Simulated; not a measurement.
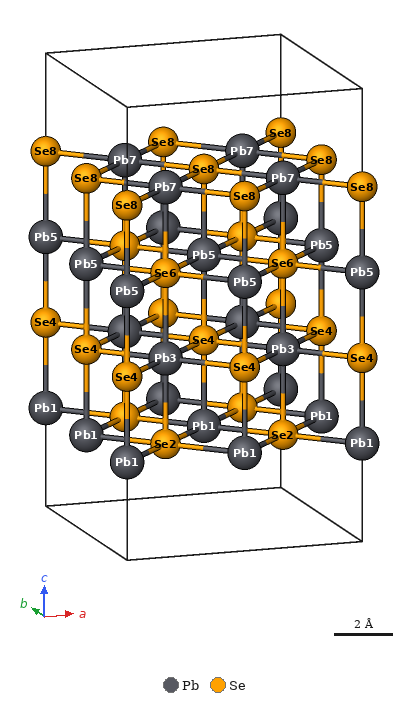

The structure (ball-and-stick view of the 2 × 2 repeat of the cell, with the vacuum cut short, seen slightly off an axis; atoms are numbered from 1 in the order of the input). Near neighbours in the crystal (not all of them lie inside the picture): Pb has 5 Se at 3.05 Å; Se has 5 Pb at 3.05 Å; Pb has 6 Se at 3.05 Å; Se has 6 Pb at 3.05 Å.

# Single-point calculation of PbSe

PbSe (slab, 8 atoms in the cell), computed with DFT, PBEsol, plane waves, PAW, no spin polarisation.

Figures and captions count atoms from 1; the log counts them from 0 in places.

Input file:
```yaml
crystal:
  lattice:
    - [4.3155822494, 0.0, 0.0]
    - [0.0, 4.3155822494, 0.0]
    - [0.0, 0.0, 24.1547324201]
  atoms:
    - { symbol: Pb, position: [0.0, 0.0, 0.3104981612] }
    - { symbol: Se, position: [0.5, 0.5, 0.3104981612] }
    - { symbol: Pb, position: [0.5, 0.5, 0.4368327204] }
    - { symbol: Se, position: [0.0, 0.0, 0.4368327204] }
    - { symbol: Pb, position: [0.0, 0.0, 0.5631672796] }
    - { symbol: Se, position: [0.5, 0.5, 0.5631672796] }
    - { symbol: Pb, position: [0.5, 0.5, 0.6895018388] }
    - { symbol: Se, position: [0.0, 0.0, 0.6895018388] }
basis:
  ecutwfc: 420
kpoints:
  mp_grid: { grid: [8, 8, 1] }
hamiltonian:
  xc: pbesol
scf:
  occupations: { method: gaussian, width: 0.05 }
  algorithm: direct_min
output:
  forces: true
  eigenvalues: true
  stress: true
efield:
  axis: 3
  dipole_correction: true
  ramp_width: 0.04
```

Hardware: 2 threads of Intel Xeon (Sapphire Rapids), 64 GiB of memory available, shared host.

Launch command:
```bash
dft run input.yaml --threads 2 --pin off --max-ram 4096MiB --backend cpu --events-out ev --progress --plain --runs-dir out
```

The program's output:
```
Engine: dft, x86_64-unknown-linux-gnu
Pseudopotentials: kind: paw
Pseudopotential: Pb, paw, valence charge 14, recommended cutoff 420 eV (normal), Pb.paw
Pseudopotential: Se, paw, valence charge 16, recommended cutoff 420 eV (normal), Se.paw
Functional definition: PBEsol
  exchange = pbesol_x
  correlation = pbesol_c
Crystal: 8 atoms, lattice volume = 449.864 Å³
Basis set: ecut = 420 eV, 8729 PW (Γ), exchange–correlation on 60×60×324 points (8 copies of the dense FFT grid, shifted against one another)
Bands: 72, of which v1, the nominal top of the filled ones, is band 60 counted from 1 (59 counted from 0)
Symmetry: 8 space group operations
k-points: 15 of 64
Non-local potential: Pb, projectors of the file, l = 0: 2, l = 1: 2, l = 2: 2, l = 3: 2
Non-local potential: Se, projectors of the file, l = 0: 2, l = 1: 2, l = 2: 3, l = 3: 1
PAW form: soft (Blöchl's): semilocal exchange-correlation on the pseudo side does not see the compensation charge
PAW frozen core: Pb, regenerated for the run's functional, and the local potential with it (the file was generated under x = pbe(κ = 0.804, μ = 0.2195149727645171), c = pbe(β = 0.06672455060314922))
PAW frozen core: Se, regenerated for the run's functional, and the local potential with it (the file was generated under x = pbe(κ = 0.804, μ = 0.2195149727645171), c = pbe(β = 0.06672455060314922))
PAW one-centre angular grid: Pb, 590 points (default); XC on 64 Gauss nodes
PAW one-centre angular grid: Se, 590 points (default); XC on 64 Gauss nodes
Initial density: superposition of atomic densities (neutral atoms: chi_scale 0, normalization atom), corrected by the library's trained network
Initial wavefunctions: pseudopotential atomic-orbital guess
Functional: x = pbesol(κ = 0.804, μ = 0.12345679012345678), c = pbesol(β = 0.046)
SCF iter   1: F=—  HF=-68720.149739 eV  |F-HF|=—  |Δ(HF+E_count)|=         —  Δρ=1.68e-3  dr2=3.38e-2  ethr=1.77e-3  p=0.000 e·Å  D=1.12e-13 V/Å  ΔV_dip=-0.00 eV  dr2_dipole=1.25e-11  V_vac-E_F(+/−)=4.15/4.15 eV  ⟨swp⟩=8.9  Hψ=4328  notcnv=0
efield: sawtooth ramp at fractional position 0.9800 (placed from the atoms, in the widest stretch of the axis that holds none; the zero of the levels goes with the place), width 0.0400; the density the first Hamiltonian is built on has a dipole p = 0.000 e·Å; the dipole correction subtracts the counter field D = 1.12e-13 V/Å, which shifts the + side's vacuum level by -0.00 eV against the − side's; the planar-averaged density in the ramp window peaks in size at 8.2e-6 e/Å³
preconditioner: auto → Resta (q_TF=auto, 2.189 Å⁻¹)  ε∞=2.2  [insulator: Δε(μ)=0.909 eV  Ē_g=14.245 eV  σ=0.050 eV  W_gap=1.00  n_scr=88 (ndim 8)  ℏωp=15.7 eV  f_vac=0.472  D(μ)=0.00/eV (n_scr^D=0)  ε∞_Penn≈2.2  vacuum switching on, ρ_ref=1.5e-2 e/Å³]
SCF iter   2: F=—  HF=-68720.147610 eV  |F-HF|=—  |Δ(HF+E_count)|=   2.13e-3  Δρ=9.00e-4  dr2=1.03e-2  ethr=2.81e-5  p=0.000 e·Å  D=8.11e-7 V/Å  ΔV_dip=-0.00 eV  dr2_dipole=1.83e-8  V_vac-E_F(+/−)=3.98/3.98 eV  ⟨swp⟩=5.7  Hψ=3349  notcnv=0  defer=4
iter 3 solved again at ethr=1.10e-7 eV; its pass at ethr=8.57e-6 eV (dr2=1.32e-4 eV) is discarded
SCF iter   3: F=—  HF=-68720.143950 eV  |F-HF|=—  |Δ(HF+E_count)|=   3.66e-3  Δρ=1.48e-4  dr2=1.56e-4  ethr=1.10e-7  p=-0.001 e·Å  D=-4.02e-4 V/Å  ΔV_dip=0.01 eV  dr2_dipole=4.12e-5  V_vac-E_F(+/−)=4.01/4.00 eV  ⟨swp⟩=4.7  Hψ=5564  notcnv=0  defer=1
SCF iter   4: F=—  HF=-68720.143866 eV  |F-HF|=—  |Δ(HF+E_count)|=   8.43e-5  Δρ=9.44e-6  dr2=5.55e-7  ethr=1.10e-7  p=-0.000 e·Å  D=-2.25e-5 V/Å  ΔV_dip=0.00 eV  dr2_dipole=8.83e-8  V_vac-E_F(+/−)=4.00/4.00 eV  ⟨swp⟩=2.5  Hψ=2004  notcnv=0  defer=3
SCF iter   5: F=—  HF=-68720.143867 eV  |F-HF|=—  |Δ(HF+E_count)|=   1.16e-6  Δρ=4.78e-6  dr2=1.87e-7  ethr=4.62e-10  p=0.000 e·Å  D=2.38e-6 V/Å  ΔV_dip=-0.00 eV  dr2_dipole=9.65e-9  V_vac-E_F(+/−)=4.00/4.00 eV  ⟨swp⟩=5.2  Hψ=3851  notcnv=0
SCF iter   6: F=—  HF=-68720.143867 eV  |F-HF|=—  |Δ(HF+E_count)|=   4.72e-8  Δρ=1.40e-6  dr2=5.78e-8  ethr=1.56e-10  p=0.000 e·Å  D=1.42e-6 V/Å  ΔV_dip=-0.00 eV  dr2_dipole=4.27e-10  V_vac-E_F(+/−)=4.00/4.00 eV  ⟨swp⟩=4.0  Hψ=2501  notcnv=0
SCF iter   7: F=-68720.143867 eV  HF=-68720.143867 eV  |F-HF|=3.35e-10  |Δ(HF+E_count)|=   1.32e-8  Δρ=1.53e-7  dr2=2.34e-10  ethr=4.82e-11  p=-0.000 e·Å  D=-3.47e-7 V/Å  ΔV_dip=0.00 eV  dr2_dipole=6.42e-15  V_vac-E_F(+/−)=4.00/4.00 eV  ⟨swp⟩=2.0  Hψ=1981  notcnv=0
the search or the solves at the SCF's close seem to have found levels that the self-consistency loop had missed (the run counts 1). By its estimate they hold under 1e-12 electrons; where the run keeps them, the occupations were computed again with them
SCF 1 converged in 7 iterations: F = -68720.143867 eV  dr2 = 2.34e-10
  Residual-converged pass: ⟨swp⟩=3.0  Hψ=2241  notcnv=0  max |occ|·‖R‖ = 6.6e-6 eV (tolerance 6.7e-6 eV)  dr2=4.99e-10  dr2_onsite=2.27e-10  max |Δocc| = 1.1e-41
  greatest PAW one-centre occupation: 1.000 electrons in one spin orbital (limit 2), on the Se atom at site 5 (counted from 0), in its partial waves of l = 2
SCF converged after 7 iterations
Stability not checked: this state was not tested for a lower state beside it, because a direct minimisation reached the state, and no test of it is asked (direct_minimisation; see scf.lower_state_search)
Free energy (F): -68720.143867 eV
Harris-Foulkes:  -68720.143867 eV  (|F-HF|=3.35e-10)
Internal energy: -68720.143867 eV  (E = F + TS)
E sigma→0 (E₀):  -68720.143867 eV
Fermi energy:    2.640274 eV
Dipole field:    D = 0.000000 V/Å  (p = 0.000000 e·Å, saw-weighted, corrected)
Work function:   Φ+ = 4.0033 eV   Φ− = 4.0032 eV
Levels:          The Fermi level and band energies are counted from a zero that moves with the ramp; work functions are not
--- Per-component energies (eV) ---
  E_band       = -2482.120503
  E_kinetic    = 1621.650507
  E_local      = -86565.979624  (includes V_loc(G=0)·N_el)
  E_nonlocal   = -962.881653
  E_hartree    = 42402.224539
  E_xc         = -1289.536545
  E_vxc        = -922.732758  (∫ρ·V_xc dr)
  E_paw        = -48486.080456  (= ΣΔE_a)
  E_vpaw       = -456.623110  (= ΣTr[D̂ρ^β])
  E_aug_tail   = -0.002163  (compensation charges beyond the density's cutoff)
  E_efield     = 0.000000  (sawtooth field / dipole correction)
  E_vefield    = 0.000000  (∫n·V_field dr)
  E_ewald      = 24556.179260
  E_core_change = 4.282268  (= ΣΔE_core)
  E_smearing   = -0.000000  (= −TS)
  E_closure    = 0.000000  (closes the sum)
  Σ components = -68720.143867   (vs F -68720.143867, Δ=0.00e0)
--- Forces (eV/Å), atoms counted from 1 ---
  atom   1  Pb     0.00000000     0.00000000     0.43700477
  atom   2  Se     0.00000000     0.00000000     0.18062165
  atom   3  Pb     0.00000000     0.00000000    -0.38802692
  atom   4  Se     0.00000000     0.00000000    -0.39856355
  atom   5  Pb    -0.00000000     0.00000000     0.38802263
  atom   6  Se    -0.00000000     0.00000000     0.39856863
  atom   7  Pb     0.00000000     0.00000000    -0.43700220
  atom   8  Se    -0.00000000     0.00000000    -0.18062579
  max |Σ_I F_I| component: 7.88e-7 eV/Å
--- Stress (GPa, compression-positive) ---
       -0.467017       0.000000       0.000000
        0.000000      -0.467017       0.000000
        0.000000       0.000000      -1.158937
  P = ⅓ Tr σ = -0.6977 GPa (-6.977 kbar)
--- Band table (eV; the first three rows and the last of 15) ---
  k-point 0: bands = ["-44.9209", "-44.9209", "-44.9147", "-44.9147", "-44.9146", "-44.9146", "-44.9056", "-44.9055", "-44.9032", "-44.9031", "-44.5513", "-44.5513", "-44.5488", "-44.5488", "-44.5266", "-44.5266", "-44.5266", "-44.5266", "-44.5211", "-44.5211", "-14.5123", "-14.5069", "-14.4183", "-14.4183", "-14.4182", "-14.4182", "-14.3883", "-14.3883", "-14.3665", "-14.3664", "-14.3562", "-14.2954", "-14.2901", "-14.2856", "-14.2756", "-14.2655", "-14.2608", "-14.2608", "-14.2369", "-14.2369", "-11.0769", "-10.6108", "-10.0592", "-9.7823", "-4.9879", "-4.9321", "-4.5048", "-4.0241", "-1.9521", "-0.6794", "-0.6794", "-0.3412", "-0.2337", "-0.2337", "0.2563", "0.2563", "0.5060", "0.5060", "1.0754", "1.3468", "4.0550", "4.9353", "5.7368", "6.2063", "6.3613", "6.7557", "6.9883", "7.1343", "7.1343", "7.2333", "7.2333", "7.5199"]
  k-point 1: bands = ["-44.9209", "-44.9209", "-44.9147", "-44.9147", "-44.9146", "-44.9146", "-44.9056", "-44.9055", "-44.9031", "-44.9031", "-44.5513", "-44.5513", "-44.5488", "-44.5488", "-44.5266", "-44.5266", "-44.5266", "-44.5266", "-44.5211", "-44.5211", "-14.5065", "-14.5018", "-14.4199", "-14.4199", "-14.4181", "-14.4181", "-14.3844", "-14.3844", "-14.3702", "-14.3701", "-14.3497", "-14.2911", "-14.2892", "-14.2810", "-14.2794", "-14.2714", "-14.2616", "-14.2578", "-14.2396", "-14.2371", "-11.0005", "-10.5456", "-10.0094", "-9.7600", "-5.2144", "-5.1616", "-4.7528", "-4.2897", "-1.8632", "-0.5477", "-0.5284", "-0.1794", "-0.1062", "-0.0222", "0.3769", "0.4819", "0.6135", "0.7541", "1.0030", "1.4315", "3.9113", "4.9421", "5.4378", "6.2126", "6.3260", "6.4900", "6.5102", "6.5240", "6.5528", "6.6744", "7.0480", "7.0774"]
  k-point 2: bands = ["-44.9209", "-44.9209", "-44.9147", "-44.9147", "-44.9146", "-44.9146", "-44.9056", "-44.9055", "-44.9031", "-44.9031", "-44.5513", "-44.5513", "-44.5488", "-44.5488", "-44.5266", "-44.5266", "-44.5266", "-44.5266", "-44.5211", "-44.5210", "-14.4931", "-14.4901", "-14.4239", "-14.4239", "-14.4179", "-14.4178", "-14.3791", "-14.3789", "-14.3747", "-14.3746", "-14.3340", "-14.2901", "-14.2880", "-14.2824", "-14.2803", "-14.2690", "-14.2623", "-14.2538", "-14.2460", "-14.2384", "-10.7836", "-10.3702", "-9.8839", "-9.7218", "-5.6806", "-5.6706", "-5.3178", "-4.8931", "-1.5819", "-0.2053", "-0.1718", "0.2517", "0.3326", "0.4750", "0.5779", "0.7065", "0.8904", "1.1944", "1.3020", "1.6575", "3.5754", "4.5658", "4.8837", "4.9338", "5.3999", "5.4055", "5.5680", "5.6963", "5.8448", "5.9647", "6.3393", "6.8019"]
  k-point 14: bands = ["-44.9209", "-44.9209", "-44.9147", "-44.9147", "-44.9146", "-44.9146", "-44.9056", "-44.9056", "-44.9030", "-44.9030", "-44.5514", "-44.5513", "-44.5487", "-44.5487", "-44.5266", "-44.5266", "-44.5266", "-44.5266", "-44.5210", "-44.5210", "-14.4741", "-14.4741", "-14.4672", "-14.4672", "-14.4284", "-14.4284", "-14.4281", "-14.4281", "-14.3769", "-14.3769", "-14.3327", "-14.3327", "-14.2747", "-14.2747", "-14.2627", "-14.2627", "-14.2411", "-14.2411", "-14.2334", "-14.2334", "-9.7643", "-9.7643", "-9.3154", "-9.3154", "-5.4222", "-5.4222", "-5.0771", "-5.0771", "-2.4502", "-2.4502", "-1.9512", "-1.9512", "-1.3641", "-1.3641", "-0.9620", "-0.9620", "-0.2018", "-0.2018", "1.2339", "1.2339", "4.5717", "4.5717", "6.3914", "6.3914", "6.6449", "6.6449", "7.1266", "7.1266", "7.7215", "7.7215", "8.1725", "8.1725"]
```

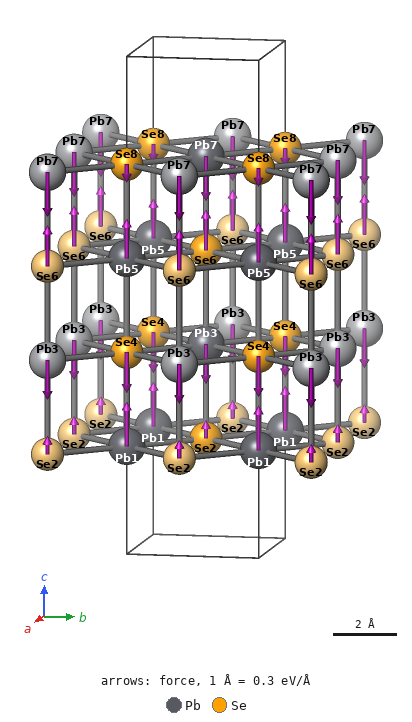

Forces on the atoms as pink arrows (ball-and-stick view of the cell of the calculation, with the vacuum cut short, seen slightly off an axis; neighbours outside the cell are drawn fainter; atoms are numbered from 1 in the order of the input). The largest act on Pb1, Pb7 (0.44 eV/Å); Se4, Se6 (0.40 eV/Å); Pb3, Pb5 (0.39 eV/Å); Se2, Se8 (0.18 eV/Å). The geometry is not a stationary point of this energy.

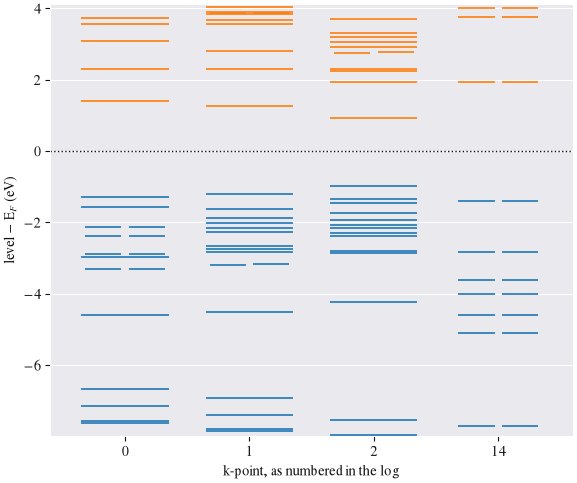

Kohn–Sham levels near the Fermi level (dotted) at the few k-points that the log prints; levels within 0.02 eV of each other stand side by side. Among these points the highest filled and lowest empty levels are 1.92 eV apart; the gap on the full mesh, 0.91 eV, has an edge at a point that isn't printed.

Results in brief:

```tsv
quantity	value
outcome	converged
electrons treated	120
free energy	−68720.1439 eV
Fermi energy	2.640 eV
gap on the k-point mesh	0.91 eV
largest force (length of the vector)	0.437 eV/Å
wall time	66 s (CPU time 2.2 min)
peak memory	1.3 GiB
```

Notes:

Settings noted for this run: scf.algorithm set to direct_min. Spin–orbit coupling is left out, which matters for Pb.
